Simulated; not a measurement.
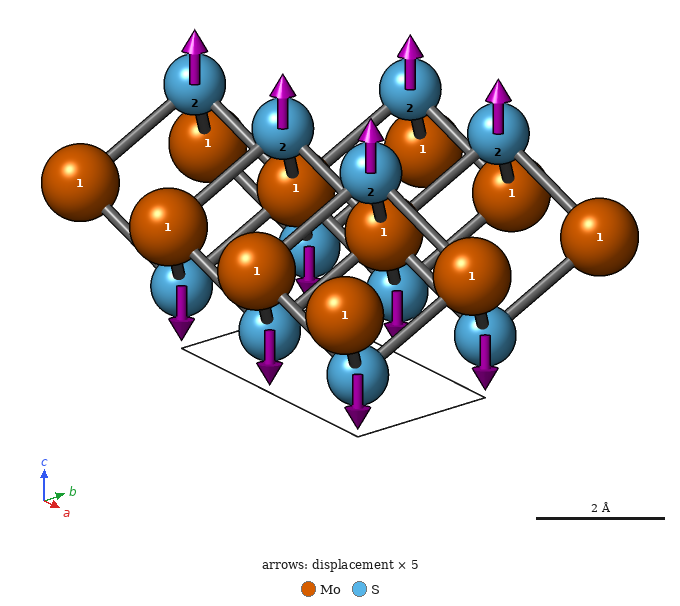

A relaxation of a slab of composition MoS2 (coarse preliminary run). The starting structure is drawn; purple arrows show the displacements (the part carried along by the change of the cell is left out), magnified 5 times.

The picture is a ball-and-stick view of the 2 × 1 repeat of the cell, outlined in the plane, without the vacuum, seen slightly off an axis.

Computed with DFT PBE, scalar-relativistic, plane waves, PAW. Settings: plane-wave cutoff 420 eV; k-point mesh 6 × 6 × 1; occupations gaussian; smearing width 0.1 eV; no spin polarisation; cell and atoms relaxed; force threshold 0.05 eV/Å; at most 80 steps.

### What did the optimiser do to the structure, and how much energy did it gain?

The largest moves, 0.18 Å, are those of S atoms. Mo stays in place. In the plane the drawn cell goes a 6.793 → 6.397 Å (−5.8 %), b 3.396 → 3.199 Å (−5.8 %). Near-neighbour distances that change, for instance: Mo–S 2.409 → 2.429 Å. Bond angles that change, for instance: S–Mo–S 89.7° → 82.4°, Mo–S–Mo 89.7° → 82.4°, S–Mo–S 90.3° → 97.6°. The energy falls by 0.299 eV per cell of the calculation in 4 accepted moves (5 points after the start). The largest force component goes from 1.1 to 0.00018 eV/Å. At 1 point the geometry stayed and the basis and grid were re-selected for the new cell (energy shift of 0.7 meV per cell of the calculation at most each time). The program noted that it reset the height of the cell. Cost: 7.8 s on 4 threads of Intel(R) Xeon(R) Platinum 8259CL CPU @ 2.50GHz (Skylake/Cascade Lake) (shared host), peak memory 0.6 GiB.
